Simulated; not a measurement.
# Geometry relaxation of Cu2S

The run: geometry relaxation of Cu2S (Fm-3m, 3 atoms in the cell). Method and program: DFT, PBE, PAW with the program's default frozen-core files, scalar-relativistic, no spin polarisation.

The structure was built on a prototype by a generator; it need not be a known phase. It belongs to a series of runs on one base structure; here: bulk cell relaxed.

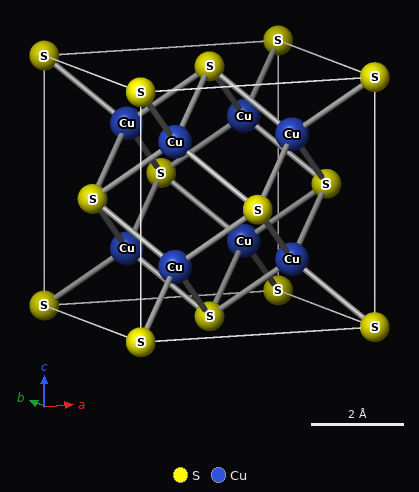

**Figure 1.** The structure as given in the input (ball-and-stick view of the cell 4 times as large as that of the calculation, set on its symmetry axes, seen slightly off an axis).

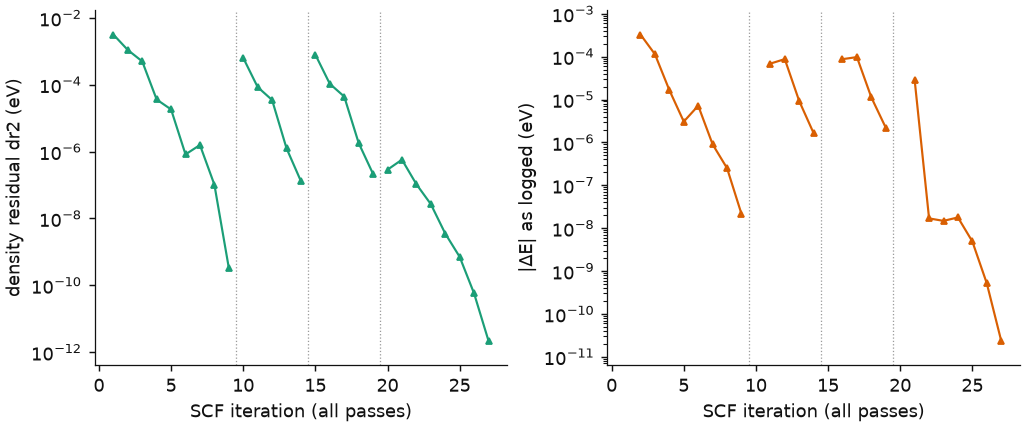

**Figure 2.** Convergence of the self-consistent field: density residual dr2 and size of the energy change against the SCF iteration. The dotted lines part the SCF passes of the relaxation: geometry steps, rejected trials and re-solves on a re-selected basis. The passes take 9, 5, 5 and 8 iterations.

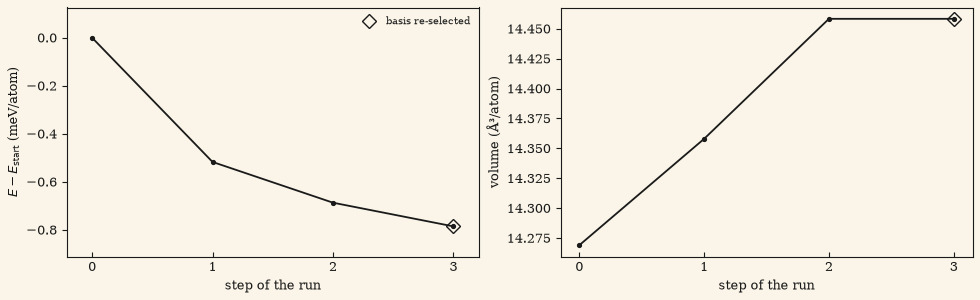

**Figure 3.** Progress of the relaxation, step by step (the first geometry is step 0 here and step 1 in the log). The atoms keep their places relative to the cell (all moves are under 0.005 Å). The energy falls by 0.7 meV per atom in 2 geometry steps. All forces vanish by symmetry, so only the cell relaxes. The pressure goes from 1.34 to 0.01 GPa. A last SCF at the same geometry on a re-selected plane-wave basis shifts the energy by −0.1 meV per atom.

The input and output of the run follow.

The input:
```yaml
crystal:
  lattice:
    - [0.0, 2.776478, 2.776478]
    - [2.776478, 0.0, 2.776478]
    - [2.776478, 2.776478, 0.0]
  atoms:
    - { symbol: S, position: [0.0, 0.0, 0.0] }
    - { symbol: Cu, position: [0.25, 0.25, 0.25] }
    - { symbol: Cu, position: [0.75, 0.75, 0.75] }
kpoints:
  mp_grid: { grid: [14, 14, 14] }
scf:
  occupations: { method: fermi_dirac, width: 0.05 }
hamiltonian:
  xc: pbe
  pseudopotentials: { kind: paw }
output:
  forces: true
  stress: true
relax:
  f_tol: 0.005
  max_steps: 40
  cell: {}
```

Run as:
```bash
dft run input.yaml --threads 2 --pin off --max-ram 4096MiB --backend cpu --events-out ev --progress --plain --runs-dir out
```

Log:
```
Engine: dft, x86_64-unknown-linux-gnu
Pseudopotentials: kind: paw
Pseudopotential: S, paw, valence charge 6, recommended cutoff 420 eV (normal), S.paw
Pseudopotential: Cu, paw, valence charge 19, recommended cutoff 420 eV (normal), Cu.paw
Functional definition: PBE
  parameter kappa = 0.804
  parameter beta = 0.06672455060314922
  exchange = pbe_x(kappa = kappa, mu = beta*pi^2/3)
  correlation = pbe_c(beta = beta)
Crystal: 3 atoms, lattice volume = 42.807 Å³
Basis set: ecut = 420 eV, 869 PW (Γ), exchange–correlation on 54×54×54 points (8 copies of the dense FFT grid, shifted against one another)
Bands: 27, of which v1, the nominal top of the filled ones, is band 22 counted from 1 (21 counted from 0)
Symmetry: 48 space group operations
Space group: Fm-3m (ITA 225), of the structure as read, at distance tolerance 3.5e-5 Å
k-points: 104 of 2744
Non-local potential: S, projectors of the file, l = 0: 2, l = 1: 2, l = 2: 2
Non-local potential: Cu, projectors of the file, l = 0: 3, l = 1: 2, l = 2: 3, l = 3: 1
PAW form: soft (Blöchl's): semilocal exchange-correlation on the pseudo side does not see the compensation charge
PAW one-centre angular grid: S, 110 points (default); XC on 64 Gauss nodes
PAW one-centre angular grid: Cu, 590 points (default); XC on 64 Gauss nodes
Initial density: superposition of atomic densities (neutral atoms: chi_scale 0, normalization atom), corrected by the library's trained network
Initial wavefunctions: pseudopotential atomic-orbital guess
Functional: x = pbe(κ = 0.804, μ = 0.2195149727645171), c = pbe(β = 0.06672455060314922)
SCF iter   1: F=—  HF=-14152.534437 eV  |F-HF|=—  |Δ(HF+E_count)|=         —  Δρ=2.42e-3  dr2=3.19e-3  ethr=1.77e-3  ⟨swp⟩=5.2  Hψ=11472  notcnv=0
preconditioner: auto → Kerker (q_TF=auto, 2.741 Å⁻¹)  [metal: Δε(μ)=0.073 eV  Ē_g=9.028 eV  σ=0.050 eV  W_gap=0.34  n_scr=14 (ndim 8)  ℏωp=30.0 eV  f_vac=0.047  D(μ)=0.09/eV (n_scr^D=0)]
SCF iter   2: F=—  HF=-14152.534110 eV  |F-HF|=—  |Δ(HF+E_count)|=   3.28e-4  Δρ=1.97e-3  dr2=1.10e-3  ethr=7.25e-6  ⟨swp⟩=2.0  Hψ=5079  notcnv=0
SCF iter   3: F=—  HF=-14152.533995 eV  |F-HF|=—  |Δ(HF+E_count)|=   1.14e-4  Δρ=9.76e-4  dr2=5.02e-4  ethr=2.50e-6  ⟨swp⟩=2.3  Hψ=4284  notcnv=0  defer=4
SCF iter   4: F=—  HF=-14152.533979 eV  |F-HF|=—  |Δ(HF+E_count)|=   1.66e-5  Δρ=2.47e-4  dr2=3.63e-5  ethr=1.14e-6  ⟨swp⟩=2.0  Hψ=4020  notcnv=0  defer=3
SCF iter   5: F=—  HF=-14152.533976 eV  |F-HF|=—  |Δ(HF+E_count)|=   3.06e-6  Δρ=2.08e-4  dr2=1.83e-5  ethr=8.25e-8  ⟨swp⟩=2.0  Hψ=4048  notcnv=0  defer=3
SCF iter   6: F=—  HF=-14152.533983 eV  |F-HF|=—  |Δ(HF+E_count)|=   7.18e-6  Δρ=5.05e-5  dr2=8.26e-7  ethr=4.16e-8  ⟨swp⟩=2.0  Hψ=4049  notcnv=0  defer=3
SCF iter   7: F=—  HF=-14152.533984 eV  |F-HF|=—  |Δ(HF+E_count)|=   9.00e-7  Δρ=8.33e-5  dr2=1.58e-6  ethr=1.88e-9  ⟨swp⟩=2.0  Hψ=4107  notcnv=0  defer=3
SCF iter   8: F=—  HF=-14152.533983 eV  |F-HF|=—  |Δ(HF+E_count)|=   2.50e-7  Δρ=2.09e-5  dr2=1.03e-7  ethr=1.88e-9  ⟨swp⟩=2.0  Hψ=3771  notcnv=0  defer=3
SCF iter   9: F=-14152.533983 eV  HF=-14152.533983 eV  |F-HF|=7.09e-11  |Δ(HF+E_count)|=   2.14e-8  Δρ=1.24e-6  dr2=3.33e-10  ethr=2.27e-10  ⟨swp⟩=4.0  Hψ=8864  notcnv=0
SCF 1 converged in 9 iterations: F = -14152.533983 eV  dr2 = 3.33e-10
  greatest PAW one-centre occupation: 1.000 electrons in one spin orbital (limit 2), on the Cu atom at site 2 (counted from 0), in its partial waves of l = 0
relax step   1: F+E_penalty+E_count = -14152.53398346 eV  Δ(F+E_penalty+E_count) = +0.000e0 eV  max|allowed force component| = 1.542e-18 eV/Å  Δτ_max = 0.0000 Å  P = +1.338 GPa  Ω = 42.807 Å³  (9 SCF iters, dr2 threshold 1.00e-7 eV, accepted)
Crystal: 3 atoms, lattice volume = 43.074 Å³
Initial density: handed on by an earlier stage of this run
Initial wavefunctions: those handed on with the density
iter 1 solved again at ethr=1.28e-6 eV; its pass at ethr=3.10e-3 eV (dr2=5.63e-4 eV) is discarded
SCF iter   1: F=—  HF=-14152.535699 eV  |F-HF|=—  |Δ(HF+E_count)|=         —  Δρ=1.46e-3  dr2=6.39e-4  ethr=1.28e-6  ⟨swp⟩=2.6  Hψ=12765  notcnv=0
preconditioner: auto → Kerker (q_TF=auto, 2.738 Å⁻¹)  [metal: Δε(μ)=0.071 eV  Ē_g=8.985 eV  σ=0.050 eV  W_gap=0.34  n_scr=14 (ndim 8)  ℏωp=29.9 eV  f_vac=0.047  D(μ)=0.09/eV (n_scr^D=0)]
SCF iter   2: F=—  HF=-14152.535630 eV  |F-HF|=—  |Δ(HF+E_count)|=   6.89e-5  Δρ=7.19e-4  dr2=8.54e-5  ethr=1.28e-6  ⟨swp⟩=2.3  Hψ=4302  notcnv=0
SCF iter   3: F=—  HF=-14152.535542 eV  |F-HF|=—  |Δ(HF+E_count)|=   8.76e-5  Δρ=2.85e-4  dr2=3.51e-5  ethr=1.94e-7  ⟨swp⟩=2.0  Hψ=5049  notcnv=0
SCF iter   4: F=—  HF=-14152.535533 eV  |F-HF|=—  |Δ(HF+E_count)|=   9.22e-6  Δρ=7.28e-5  dr2=1.26e-6  ethr=7.98e-8  ⟨swp⟩=2.1  Hψ=3450  notcnv=0
SCF iter   5: F=-14152.535535 eV  HF=-14152.535535 eV  |F-HF|=2.55e-8  |Δ(HF+E_count)|=   1.64e-6  Δρ=1.78e-5  dr2=1.30e-7  ethr=6.82e-10  ⟨swp⟩=4.8  Hψ=9670  notcnv=0
SCF 2 converged in 5 iterations: F = -14152.535535 eV  dr2 = 1.30e-7
relax step   2: F+E_penalty+E_count = -14152.53553468 eV  Δ(F+E_penalty+E_count) = -1.551e-3 eV  max|allowed force component| = 3.701e-17 eV/Å  Δτ_max = 0.0000 Å  P = +0.705 GPa  Ω = 43.074 Å³  energy of the carried Pulay correction = -1.463e-4 eV  (5 SCF iters, dr2 threshold 3.00e-7 eV, accepted)
Crystal: 3 atoms, lattice volume = 43.375 Å³
iter 1 solved again at ethr=1.62e-6 eV; its pass at ethr=3.10e-3 eV (dr2=7.13e-4 eV) is discarded
SCF iter   1: F=—  HF=-14152.536238 eV  |F-HF|=—  |Δ(HF+E_count)|=         —  Δρ=1.62e-3  dr2=7.97e-4  ethr=1.62e-6  ⟨swp⟩=2.4  Hψ=12632  notcnv=0
preconditioner: auto → Kerker (q_TF=auto, 2.735 Å⁻¹)  [metal: Δε(μ)=0.069 eV  Ē_g=8.941 eV  σ=0.050 eV  W_gap=0.33  n_scr=14 (ndim 8)  ℏωp=29.8 eV  f_vac=0.047  D(μ)=0.09/eV (n_scr^D=0)]
SCF iter   2: F=—  HF=-14152.536151 eV  |F-HF|=—  |Δ(HF+E_count)|=   8.75e-5  Δρ=8.03e-4  dr2=1.07e-4  ethr=1.62e-6  ⟨swp⟩=2.2  Hψ=4178  notcnv=0
SCF iter   3: F=—  HF=-14152.536053 eV  |F-HF|=—  |Δ(HF+E_count)|=   9.76e-5  Δρ=3.18e-4  dr2=4.44e-5  ethr=2.44e-7  ⟨swp⟩=2.0  Hψ=5014  notcnv=0
SCF iter   4: F=—  HF=-14152.536042 eV  |F-HF|=—  |Δ(HF+E_count)|=   1.12e-5  Δρ=8.56e-5  dr2=1.81e-6  ethr=1.01e-7  ⟨swp⟩=2.1  Hψ=3507  notcnv=0
SCF iter   5: F=-14152.536044 eV  HF=-14152.536044 eV  |F-HF|=5.94e-8  |Δ(HF+E_count)|=   2.20e-6  Δρ=2.18e-5  dr2=2.14e-7  ethr=6.82e-10  ⟨swp⟩=4.9  Hψ=9801  notcnv=0
SCF 3 converged in 5 iterations: F = -14152.536044 eV  dr2 = 2.14e-7
relax step   3: F+E_penalty+E_count = -14152.53604404 eV  Δ(F+E_penalty+E_count) = -5.094e-4 eV  max|allowed force component| = 7.787e-17 eV/Å  Δτ_max = 0.0000 Å  P = +0.018 GPa  Ω = 43.375 Å³  energy of the carried Pulay correction = -3.102e-4 eV  (5 SCF iters, dr2 threshold 3.00e-7 eV, accepted)
Initial wavefunctions: pseudopotential atomic-orbital guess (no wavefunctions were taken with the density)
iter 1 solved again at ethr=2.36e-7 eV; its pass at ethr=3.10e-3 eV (dr2=1.04e-4 eV) is discarded
SCF iter   1: F=—  HF=-14152.536368 eV  |F-HF|=—  |Δ(HF+E_count)|=         —  Δρ=3.90e-5  dr2=2.88e-7  ethr=2.36e-7  ⟨swp⟩=3.0  Hψ=18227  notcnv=0
preconditioner: auto → Kerker (q_TF=auto, 2.735 Å⁻¹)  [metal: Δε(μ)=0.065 eV  Ē_g=8.930 eV  σ=0.050 eV  W_gap=0.31  n_scr=14 (ndim 8)  ℏωp=29.8 eV  f_vac=0.047  D(μ)=0.10/eV (n_scr^D=0)]
SCF iter   2: F=—  HF=-14152.536340 eV  |F-HF|=—  |Δ(HF+E_count)|=   2.87e-5  Δρ=4.11e-5  dr2=5.75e-7  ethr=6.54e-10  ⟨swp⟩=2.0  Hψ=5051  notcnv=0
SCF iter   3: F=—  HF=-14152.536340 eV  |F-HF|=—  |Δ(HF+E_count)|=   1.69e-8  Δρ=2.31e-5  dr2=1.06e-7  ethr=6.54e-10  ⟨swp⟩=2.5  Hψ=4627  notcnv=0
SCF iter   4: F=—  HF=-14152.536340 eV  |F-HF|=—  |Δ(HF+E_count)|=   1.48e-8  Δρ=7.71e-6  dr2=2.69e-8  ethr=2.40e-10  ⟨swp⟩=2.2  Hψ=4373  notcnv=0
SCF iter   5: F=—  HF=-14152.536340 eV  |F-HF|=—  |Δ(HF+E_count)|=   1.78e-8  Δρ=2.34e-6  dr2=3.54e-9  ethr=6.11e-11  ⟨swp⟩=2.0  Hψ=4162  notcnv=0
SCF iter   6: F=—  HF=-14152.536340 eV  |F-HF|=—  |Δ(HF+E_count)|=   4.89e-9  Δρ=1.13e-6  dr2=7.10e-10  ethr=8.04e-12  ⟨swp⟩=2.0  Hψ=4158  notcnv=0
SCF iter   7: F=—  HF=-14152.536340 eV  |F-HF|=—  |Δ(HF+E_count)|=  5.18e-10  Δρ=3.35e-7  dr2=5.70e-11  ethr=1.61e-12  ⟨swp⟩=2.0  Hψ=4157  notcnv=0
SCF iter   8: F=-14152.536340 eV  HF=-14152.536340 eV  |F-HF|=0.00e0  |Δ(HF+E_count)|=  2.36e-11  Δρ=8.25e-8  dr2=2.18e-12  ethr=1.00e-12  ⟨swp⟩=5.0  Hψ=11360  notcnv=0
SCF 4 converged in 8 iterations: F = -14152.536340 eV  dr2 = 2.18e-12
relax step   4: F+E_penalty+E_count = -14152.53633973 eV  Δ(F+E_penalty+E_count) = -2.957e-4 eV  max|allowed force component| = 7.517e-17 eV/Å  Δτ_max = 0.0000 Å  P = +0.011 GPa  Ω = 43.375 Å³  stress off target by 1.06e-2 GPa  SCF on the basis re-selected at this cell (its energy is not comparable with the rows above)  (8 SCF iters)
basis re-selected at this cell: Δ(F+E_penalty+E_count) = -2.957e-4 eV, ΔP = -0.007 GPa vs the last step (what re-selecting the basis moved, of the pressure what is left beyond the Pulay correction that the steps carried, after the strain that the cell walked since its last selection, with what the two solves' SCF thresholds leave and, on support functions, any second-order correction that the steps lacked; it is no measure of the basis error at this ecutwfc). This SCF's stress stands 1.06e-2 GPa from its target on what of the cell is left free (relax.cell.stress_tol is 5.00e-2 GPa) and its largest allowed force component is 7.52e-17 eV/Å (relax.f_tol is 5.00e-3 eV/Å): within both
SCF converged after 8 iterations
Free energy (F): -14152.536340 eV
Harris-Foulkes:  -14152.536340 eV  (|F-HF|=0.00e0)
Internal energy: -14152.535459 eV  (E = F + TS)
E sigma→0 (E₀):  -14152.535900 eV
Entropy (-TS):   -0.000880 eV (-0.293 meV/atom)
Fermi energy:    12.818027 eV
--- Per-component energies (eV) ---
  E_band       = -839.998697
  E_kinetic    = 708.660965
  E_local      = -9876.058862  (includes V_loc(G=0)·N_el)
  E_nonlocal   = 828.889058
  E_hartree    = 4378.013697
  E_xc         = -274.064769
  E_vxc        = -315.838803  (∫ρ·V_xc dr)
  E_paw        = -3944.001703  (= ΣΔE_a)
  E_vpaw       = -941.679167  (= ΣTr[D̂ρ^β])
  E_aug_tail   = 0.000565  (compensation charges beyond the density's cutoff)
  E_ewald      = -5973.974411
  E_smearing   = -0.000880  (= −TS)
  E_closure    = -0.000000  (closes the sum)
  Σ components = -14152.536340   (vs F -14152.536340, Δ=0.00e0)
--- Forces (eV/Å), atoms counted from 1 ---
  atom   1  S     -0.00000000     0.00000000     0.00000000
  atom   2  Cu     0.00000000     0.00000000     0.00000000
  atom   3  Cu    -0.00000000    -0.00000000    -0.00000000
  max |Σ_I F_I| component: 6.94e-18 eV/Å
--- Stress (GPa, compression-positive) ---
        0.010608      -0.000000       0.000000
       -0.000000       0.010608      -0.000000
       -0.000000      -0.000000       0.010608
  P = ⅓ Tr σ = 0.0106 GPa (0.106 kbar)
--- Relaxed structure (3 steps of the walk, 3 accepted, 1 SCFs on fresh bases) ---
  F+E_penalty+E_count = -14152.53633973 eV   max|allowed force component| = 7.517e-17 eV/Å   (the final SCF, on the basis selected at the relaxed cell)
  cell:  # Å, volume = 43.3748 Å³
    - [-2.3884556404198073e-34, 2.7887051604436413, 2.7887051604436413]
    - [2.7887051604436413, -2.547686016447795e-35, 2.7887051604436413]
    - [2.7887051604436413, 2.7887051604436413, -2.0063027379526383e-34]
  atoms:
    - { symbol: S, position: [-1.4984877380302272e-35, 1.9491858454835312e-35, 4.3526819443002936e-36] }
    - { symbol: Cu, position: [0.25, 0.25, 0.25] }
    - { symbol: Cu, position: [0.7499999999999999, 0.7499999999999999, 0.7499999999999999] }
```

Trajectory as extended XYZ (Å, eV, eV/Å), 4 frames, from step=1 to step=4:
```
3
Lattice="0.0000 2.7765 2.7765 2.7765 0.0000 2.7765 2.7765 2.7765 0.0000" Properties=species:S:1:pos:R:3:forces:R:3 step=1 energy=-14152.53398 pressure_GPa=1.34
S     0.0000    0.0000    0.0000    0.0000   0.0000   0.0000
Cu    1.3882    1.3882    1.3882    0.0000   0.0000   0.0000
Cu    4.1647    4.1647    4.1647    0.0000   0.0000   0.0000
3
Lattice="0.0000 2.7822 2.7822 2.7822 0.0000 2.7822 2.7822 2.7822 0.0000" Properties=species:S:1:pos:R:3:forces:R:3 step=2 energy=-14152.53554 pressure_GPa=0.70
S     0.0000    0.0000    0.0000    0.0000   0.0000   0.0000
Cu    1.3911    1.3911    1.3911    0.0000   0.0000   0.0000
Cu    4.1734    4.1734    4.1734    0.0000   0.0000   0.0000
3
Lattice="0.0000 2.7887 2.7887 2.7887 0.0000 2.7887 2.7887 2.7887 0.0000" Properties=species:S:1:pos:R:3:forces:R:3 step=3 energy=-14152.53604 pressure_GPa=0.02
S     0.0000    0.0000    0.0000    0.0000   0.0000   0.0000
Cu    1.3944    1.3944    1.3944    0.0000   0.0000   0.0000
Cu    4.1831    4.1831    4.1831    0.0000   0.0000   0.0000
3
Lattice="0.0000 2.7887 2.7887 2.7887 0.0000 2.7887 2.7887 2.7887 0.0000" Properties=species:S:1:pos:R:3:forces:R:3 step=4 energy=-14152.53634 pressure_GPa=0.01
S     0.0000    0.0000    0.0000    0.0000   0.0000   0.0000
Cu    1.3944    1.3944    1.3944    0.0000   0.0000   0.0000
Cu    4.1831    4.1831    4.1831    0.0000   0.0000   0.0000
```

Results in brief:

- outcome: converged
- space group (tolerance 0.01 Å): Fm-3m (225)
- electrons treated: 44
- free energy: −14152.5363 eV
- Fermi energy: 12.818 eV
- pressure: 0.01 GPa
- final volume: 43.37 Å³
- largest force (length of the vector) at the end: under 0.001 eV/Å
- final cell: a = 3.944 Å, b = 3.944 Å, c = 3.944 Å, α = 60.00°, β = 60.00°, γ = 60.00°
- hardware: 2 threads of Intel Xeon (Granite Rapids), 64 GiB of memory available, shared host
- wall time: 6.1 s (CPU time 11 s)
- peak memory: 0.43 GiB
